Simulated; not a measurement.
TaO2: geometry relaxation (part 1 of 3)

TaO2 (P-3m1, 3 atoms in the cell), computed with DFT r2SCAN, scalar-relativistic, plane waves, PAW, spin-polarised.

The structure was built on a prototype by a generator; it need not be a known phase. Figures and captions count atoms from 1; the log counts them from 0 in places.

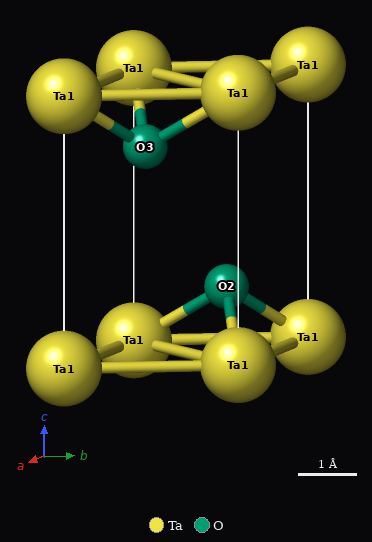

Fig. 1: The starting structure (ball-and-stick view of the cell of the calculation, seen slightly off an axis; atoms are numbered from 1 in the order of the input). An atom can appear more than once, as a periodic image.

Summary:

```tsv
quantity	value
outcome	converged
space group (tolerance 0.01 Å)	P-3m1 (164)
electrons treated	25
free energy	−11083.7134 eV
Fermi energy	11.868 eV
gap on the k-point mesh	none (metallic)
net moment of the cell	0.66 μB
integrated absolute moment	0.66 μB
pressure	0.00 GPa
final volume	39.41 Å³
largest force (length of the vector) at the end	under 0.001 eV/Å
final cell	a = 3.058 Å, b = 3.058 Å, c = 4.866 Å, α = 90.00°, β = 90.00°, γ = 120.00°
hardware	1 thread of Arm Neoverse V1, 24 GiB of memory available, shared host
wall time	7.7 min
peak memory	0.79 GiB
```

Notes:

The electronic state found may not be the lowest one. Spin–orbit coupling is left out, which matters for Ta.

Input:
```yaml
crystal:
  lattice:
    - [3.0547253031, 0.0, 0.0]
    - [-1.5273626515, 2.645469714, 0.0]
    - [0.0, 0.0, 4.8238294831]
  atoms:
    - { symbol: Ta, position: [0.0, 0.0, 0.0], spin: 0.26 }
    - { symbol: O, position: [0.3333333333, 0.6666666667, 0.2239576272] }
    - { symbol: O, position: [0.6666666667, 0.3333333333, 0.7760423728] }
basis:
  ecutwfc: 500
kpoints:
  mp_grid: { grid: [18, 18, 10] }
hamiltonian:
  xc: r2scan
scf:
  occupations: { method: gaussian, width: 0.1 }
output:
  forces: true
  stress: true
  eigenvalues: true
  populations: true
  write_density: true
  write_potential: true
  elf: true
  volumetric_format: npy
magnetization:
  spin_polarized: true
relax:
  adjacent_minimum: "off"
  f_tol: 0.01
  max_steps: 80
  cell: { stress_tol: 0.05 }
```

Launched with:
```bash
dft run input.yaml --threads 1 --pin off --max-ram 2560MiB --backend cpu --events-out ev --progress --plain --runs-dir out
```

Output:
```
Engine: dft, aarch64-unknown-linux-gnu
Pseudopotentials: kind: paw
Pseudopotential: Ta, paw, valence charge 13, recommended cutoff 500 eV (meta_gga), Ta.paw
Pseudopotential: O, paw, valence charge 6, recommended cutoff 500 eV (meta_gga), O.paw
Functional definition: r2SCAN
  parameter k0 = 0.174
  parameter k1 = 0.065
  parameter a1 = 4.9479
  exchange = r2scan_x(k0 = k0, k1 = k1, a1 = a1)
  correlation = r2scan_c
Crystal: 3 atoms, lattice volume = 38.982 Å³
Basis set: ecut = 500 eV, 989 PW (Γ), exchange–correlation on 96×96×144 points (64 copies of the dense FFT grid, shifted against one another)
Bands: 17, of which v1, the nominal top of the filled ones, is band 13 counted from 1 (12 counted from 0)
Symmetry: 12 space group operations
Space group: P-3m1 (ITA 164), of the structure as read, at distance tolerance 3.4e-5 Å
Magnetic group: BNS 164.85 (UNI 1315), of the structure as read, at distance tolerance 3.4e-5 Å
k-points: 330 of 3240
Non-local potential: Ta, projectors of the file, l = 0: 3, l = 1: 2, l = 2: 2, l = 3: 1
Non-local potential: O, projectors of the file, l = 0: 2, l = 1: 2, l = 2: 1
PAW form: soft (Blöchl's): semilocal exchange-correlation on the pseudo side does not see the compensation charge
PAW frozen core: Ta, regenerated for the run's functional (the file was generated under x = pbe(κ = 0.804, μ = 0.2195149727645171), c = pbe(β = 0.06672455060314922))
PAW frozen core: O, regenerated for the run's functional (the file was generated under x = pbe(κ = 0.804, μ = 0.2195149727645171), c = pbe(β = 0.06672455060314922))
PAW one-centre angular grid: Ta, 590 points (default); XC on 160 Gauss nodes
PAW one-centre angular grid: O, 302 points (default); XC on 160 Gauss nodes
Initial density: superposition of atomic densities (chi_scale 0.1, normalization cell, long waves kept (reshape's long-wave potential 0.06 eV rms))
Starting moments: Σ|m| = 0.26 μB on 1 of 3 sites
Initial wavefunctions: pseudopotential atomic-orbital guess
Functional: x = r2scan, c = r2scan; τ floored in thin density (d = 2e-4 eV/Å³)
SCF iter   1: F=—  HF=-11083.852369 eV  |F-HF|=—  |Δ(HF+E_count)|=         —  Δρ=2.71e-2 (↑2.66e-2 ↓2.71e-2)  dr2=1.28e0  dr2_τ=5.56e-2  dr2_m=2.41e-3  M=0.248 μB ∫|m|=0.248 μB  β_m=1.00  ethr=3.10e-3  ⟨swp⟩=5.9  Hψ=62327  notcnv=0
Mixer restart at iter 1: flushing history
preconditioner: auto → none  [metal: Δε(μ)=0.001 eV  Ē_g=12.905 eV  σ=0.100 eV  W_gap=0.01  n_scr=8 (ndim 8)  ℏωp=24.5 eV  f_vac=0.015  D(μ)=2.57/eV (n_scr^D=22)  sad-step TF]
SCF iter   2: F=—  HF=-11083.840016 eV  |F-HF|=—  |Δ(HF+E_count)|=   1.24e-2  Δρ=2.14e-2 (↑2.14e-2 ↓2.09e-2)  dr2=8.81e-1  dr2_τ=7.40e-3  dr2_m=1.44e-3  M=0.314 μB ∫|m|=0.315 μB  β_m=0.30  ethr=3.10e-3  ⟨swp⟩=1.8  Hψ=17347  notcnv=0  κ⁻¹=1.0e0(r=1)
SCF iter   3: F=—  HF=-11083.693819 eV  |F-HF|=—  |Δ(HF+E_count)|=   1.46e-1  Δρ=7.41e-3 (↑7.41e-3 ↓6.42e-3)  dr2=9.36e-2  dr2_τ=9.56e-4  dr2_m=3.06e-3  M=0.434 μB ∫|m|=0.439 μB  β_m=0.56  ethr=3.10e-3  ⟨swp⟩=2.2  Hψ=18714  notcnv=0  defer=64  κ⁻¹=1.3e-1(r=2)
SCF iter   4: F=—  HF=-11083.698946 eV  |F-HF|=—  |Δ(HF+E_count)|=         —  Δρ=4.77e-3 (↑4.77e-3 ↓4.65e-3)  dr2=1.01e-2  dr2_τ=5.24e-4  dr2_m=4.19e-3  M=0.569 μB ∫|m|=0.573 μB  β_m=0.74  ethr=3.74e-4  ⟨swp⟩=2.2  Hψ=21579  notcnv=0  defer=64
Mixer restart at iter 4: flushing history
SCF iter   5: F=—  HF=-11083.709651 eV  |F-HF|=—  |Δ(HF+E_count)|=   1.07e-2  Δρ=3.11e-3 (↑3.11e-3 ↓2.87e-3)  dr2=4.71e-3  dr2_τ=1.66e-4  dr2_m=1.46e-3  M=0.615 μB ∫|m|=0.619 μB  β_m=1.00  ethr=4.04e-5  ⟨swp⟩=1.3  Hψ=14077  notcnv=0  defer=64  κ⁻¹=1.0e0(r=1)
SCF iter   6: F=—  HF=-11083.714693 eV  |F-HF|=—  |Δ(HF+E_count)|=   5.04e-3  Δρ=6.78e-4 (↑6.78e-4 ↓6.27e-4)  dr2=2.28e-4  dr2_τ=1.26e-5  dr2_m=3.80e-5  M=0.696 μB ∫|m|=0.701 μB  β_m=1.00  ethr=1.89e-5  ⟨swp⟩=2.0  Hψ=19162  notcnv=0  defer=64  κ⁻¹=3.5e-2(r=2)
SCF iter   7: F=—  HF=-11083.713093 eV  |F-HF|=—  |Δ(HF+E_count)|=   1.60e-3  Δρ=4.13e-4 (↑4.13e-4 ↓3.63e-4)  dr2=5.27e-5  dr2_τ=5.43e-6  dr2_m=2.08e-5  M=0.700 μB ∫|m|=0.705 μB  β_m=1.00  ethr=9.11e-7  ⟨swp⟩=2.0  Hψ=20365  notcnv=0  defer=64  κ⁻¹=8.4e-3(r=3)
SCF iter   8: F=—  HF=-11083.712718 eV  |F-HF|=—  |Δ(HF+E_count)|=   3.75e-4  Δρ=4.07e-4 (↑4.07e-4 ↓3.62e-4)  dr2=2.55e-5  dr2_τ=5.82e-6  dr2_m=3.79e-5  M=0.686 μB ∫|m|=0.691 μB  β_m=1.00  ethr=2.11e-7  ⟨swp⟩=2.4  Hψ=18681  notcnv=0  defer=64  κ⁻¹=9.6e-4(r=4)
SCF iter   9: F=—  HF=-11083.712797 eV  |F-HF|=—  |Δ(HF+E_count)|=   7.92e-5  Δρ=3.49e-4 (↑3.49e-4 ↓3.07e-4)  dr2=1.86e-5  dr2_τ=4.29e-6  dr2_m=2.93e-5  M=0.668 μB ∫|m|=0.673 μB  β_m=1.00  ethr=1.02e-7  ⟨swp⟩=2.0  Hψ=19461  notcnv=0  defer=64  κ⁻¹=2.5e-4(r=5)
SCF iter  10: F=—  HF=-11083.713086 eV  |F-HF|=—  |Δ(HF+E_count)|=   2.89e-4  Δρ=1.05e-4 (↑1.05e-4 ↓8.64e-5)  dr2=3.99e-6  dr2_τ=1.77e-7  dr2_m=8.66e-7  M=0.614 μB ∫|m|=0.619 μB  β_m=1.00  ethr=7.45e-8  ⟨swp⟩=3.2  Hψ=27523  notcnv=0  defer=64  κ⁻¹=3.6e-5(r=6)
SCF iter  11: F=—  HF=-11083.713029 eV  |F-HF|=—  |Δ(HF+E_count)|=   5.70e-5  Δρ=7.58e-5 (↑6.80e-5 ↓7.58e-5)  dr2=1.05e-6  dr2_τ=1.85e-7  dr2_m=1.12e-6  M=0.621 μB ∫|m|=0.625 μB  β_m=1.00  ethr=1.60e-8  ⟨swp⟩=2.0  Hψ=19613  notcnv=0  defer=64  κ⁻¹=2.4e-5(r=7)
SCF iter  12: F=—  HF=-11083.713025 eV  |F-HF|=—  |Δ(HF+E_count)|=   4.23e-6  Δρ=3.49e-5 (↑2.44e-5 ↓3.49e-5)  dr2=1.96e-7  dr2_τ=3.06e-8  dr2_m=1.83e-7  M=0.631 μB ∫|m|=0.635 μB  β_m=1.00  ethr=4.20e-9  ⟨swp⟩=3.5  Hψ=26244  notcnv=0  defer=64  κ⁻¹=1.4e-5(r=8)
SCF iter  13: F=—  HF=-11083.713025 eV  |F-HF|=—  |Δ(HF+E_count)|=   1.77e-7  Δρ=6.62e-6 (↑5.54e-6 ↓6.62e-6)  dr2=1.77e-8  dr2_τ=1.34e-9  dr2_m=3.99e-9  M=0.635 μB ∫|m|=0.640 μB  β_m=1.00  ethr=7.83e-10  ⟨swp⟩=3.8  Hψ=28523  notcnv=0  defer=64  κ⁻¹=3.2e-6(r=8)
SCF iter  14: F=—  HF=-11083.713025 eV  |F-HF|=—  |Δ(HF+E_count)|=   1.32e-8  Δρ=3.49e-6 (↑2.62e-6 ↓3.49e-6)  dr2=4.34e-9  dr2_τ=3.12e-10  dr2_m=8.13e-10  M=0.636 μB ∫|m|=0.640 μB  β_m=1.00  ethr=7.08e-11  ⟨swp⟩=2.0  Hψ=19525  notcnv=0  defer=64  κ⁻¹=1.1e-5(r=8)
SCF iter  15: F=-11083.713025 eV  HF=-11083.713025 eV  |F-HF|=1.03e-9  |Δ(HF+E_count)|=   1.27e-8  Δρ=8.17e-7 (↑7.47e-7 ↓8.17e-7)  dr2=2.74e-10  dr2_τ=1.68e-11  dr2_m=5.81e-11  M=0.636 μB ∫|m|=0.640 μB  ethr=1.74e-11  ⟨swp⟩=7.1  Hψ=70803  notcnv=0
SCF 1 converged in 15 iterations: F = -11083.713025 eV  dr2 = 2.74e-10
  greatest PAW one-centre occupation: 0.998 electrons in one spin orbital (limit 2), on the Ta atom at site 0 (counted from 0), in its partial waves of l = 0
relax step   1: F+E_penalty+E_count = -11083.71302507 eV  Δ(F+E_penalty+E_count) = +0.000e0 eV  max|allowed force component| = 1.200e-2 eV/Å  Δτ_max = 0.0000 Å  P = +0.254 GPa  Ω = 38.982 Å³  (15 SCF iters, dr2 threshold 1.00e-7 eV, accepted)
Crystal: 3 atoms, lattice volume = 39.304 Å³
Initial density: handed on by an earlier stage of this run
Starting moments: Σ|m| = 0.26 μB on 1 of 3 sites; this step starts from the density that it was given
Initial wavefunctions: those handed on with the density
iter 1 solved again at ethr=1.16e-6 eV; its pass at ethr=3.10e-3 eV (dr2=2.90e-4 eV) is discarded
SCF iter   1: F=—  HF=-11083.709346 eV  |F-HF|=—  |Δ(HF+E_count)|=         —  Δρ=6.46e-4 (↑6.01e-4 ↓6.46e-4)  dr2=2.41e-4  dr2_τ=1.99e-3  dr2_m=3.58e-5  M=0.649 μB ∫|m|=0.653 μB  β_m=1.00  ethr=1.16e-6  ⟨swp⟩=3.0  Hψ=67256  notcnv=0
preconditioner: auto → none  [metal: Δε(μ)=0.003 eV  Ē_g=13.009 eV  σ=0.100 eV  W_gap=0.02  n_scr=2 (ndim 8)  ℏωp=24.4 eV  f_vac=0.140  D(μ)=1.40/eV (n_scr^D=8)]
SCF iter   2: F=—  HF=-11083.713199 eV  |F-HF|=—  |Δ(HF+E_count)|=   3.85e-3  Δρ=4.10e-4 (↑3.87e-4 ↓4.10e-4)  dr2=5.74e-5  dr2_τ=4.36e-6  dr2_m=1.69e-5  M=0.658 μB ∫|m|=0.662 μB  β_m=1.00  ethr=9.65e-7  ⟨swp⟩=2.8  Hψ=25033  notcnv=0  κ⁻¹=1.0e0(r=1)
SCF iter   3: F=—  HF=-11083.713241 eV  |F-HF|=—  |Δ(HF+E_count)|=   4.28e-5  Δρ=2.88e-4 (↑2.66e-4 ↓2.88e-4)  dr2=2.25e-5  dr2_τ=1.96e-6  dr2_m=7.93e-6  M=0.664 μB ∫|m|=0.669 μB  β_m=1.00  ethr=2.30e-7  ⟨swp⟩=2.4  Hψ=19188  notcnv=0  κ⁻¹=7.3e-3(r=2)
SCF iter   4: F=—  HF=-11083.713236 eV  |F-HF|=—  |Δ(HF+E_count)|=   5.20e-6  Δρ=1.10e-4 (↑1.00e-4 ↓1.10e-4)  dr2=3.84e-6  dr2_τ=2.08e-7  dr2_m=4.45e-7  M=0.672 μB ∫|m|=0.676 μB  β_m=1.00  ethr=9.00e-8  ⟨swp⟩=2.0  Hψ=19411  notcnv=0  κ⁻¹=1.7e-3(r=3)
SCF iter   5: F=—  HF=-11083.713205 eV  |F-HF|=—  |Δ(HF+E_count)|=   3.09e-5  Δρ=5.27e-5 (↑5.27e-5 ↓4.89e-5)  dr2=3.76e-7  dr2_τ=1.03e-7  dr2_m=6.32e-7  M=0.673 μB ∫|m|=0.678 μB  β_m=1.00  ethr=1.54e-8  ⟨swp⟩=2.0  Hψ=19314  notcnv=0  κ⁻¹=2.9e-4(r=4)
SCF iter   6: F=—  HF=-11083.713203 eV  |F-HF|=—  |Δ(HF+E_count)|=   2.03e-6  Δρ=5.46e-5 (↑5.46e-5 ↓4.88e-5)  dr2=2.52e-7  dr2_τ=1.08e-7  dr2_m=7.63e-7  M=0.671 μB ∫|m|=0.676 μB  β_m=1.00  ethr=1.50e-9  ⟨swp⟩=2.0  Hψ=19239  notcnv=0  κ⁻¹=7.3e-6(r=5)
SCF iter   7: F=—  HF=-11083.713207 eV  |F-HF|=—  |Δ(HF+E_count)|=   3.74e-6  Δρ=4.03e-5 (↑4.03e-5 ↓3.46e-5)  dr2=2.03e-7  dr2_τ=5.01e-8  dr2_m=3.47e-7  M=0.667 μB ∫|m|=0.672 μB  β_m=1.00  ethr=1.01e-9  ⟨swp⟩=3.2  Hψ=24849  notcnv=0  κ⁻¹=4.5e-6(r=6)
SCF iter   8: F=—  HF=-11083.713210 eV  |F-HF|=—  |Δ(HF+E_count)|=   2.75e-6  Δρ=9.51e-6 (↑7.22e-6 ↓9.51e-6)  dr2=2.28e-8  dr2_τ=2.58e-9  dr2_m=1.12e-8  M=0.662 μB ∫|m|=0.667 μB  β_m=1.00  ethr=8.13e-10  ⟨swp⟩=3.2  Hψ=27506  notcnv=0  κ⁻¹=7.5e-7(r=7)
SCF iter   9: F=—  HF=-11083.713209 eV  |F-HF|=—  |Δ(HF+E_count)|=   4.75e-7  Δρ=3.00e-6 (↑2.58e-6 ↓3.00e-6)  dr2=3.61e-9  dr2_τ=1.70e-10  dr2_m=5.84e-10  M=0.664 μB ∫|m|=0.668 μB  β_m=1.00  ethr=9.11e-11  ⟨swp⟩=3.0  Hψ=26177  notcnv=0  κ⁻¹=2.4e-7(r=8)
SCF iter  10: F=-11083.713209 eV  HF=-11083.713209 eV  |F-HF|=8.23e-9  |Δ(HF+E_count)|=   1.73e-8  Δρ=2.55e-6 (↑2.55e-6 ↓2.30e-6)  dr2=1.12e-8  dr2_τ=1.30e-10  dr2_m=7.49e-11  M=0.664 μB ∫|m|=0.669 μB  ethr=1.44e-11  ⟨swp⟩=6.3  Hψ=69831  notcnv=0
SCF 2 converged in 10 iterations: F = -11083.713209 eV  dr2 = 1.12e-8
relax step   2: F+E_penalty+E_count = -11083.71320934 eV  Δ(F+E_penalty+E_count) = -1.843e-4 eV  max|allowed force component| = 4.191e-3 eV/Å  Δτ_max = 0.0092 Å  P = +0.019 GPa  Ω = 39.304 Å³  energy of the carried Pulay correction = -1.629e-4 eV  (10 SCF iters, dr2 threshold 2.28e-7 eV, accepted)
Crystal: 3 atoms, lattice volume = 39.388 Å³
iter 1 solved again at ethr=5.94e-8 eV; its pass at ethr=3.10e-3 eV (dr2=1.48e-5 eV) is discarded
```
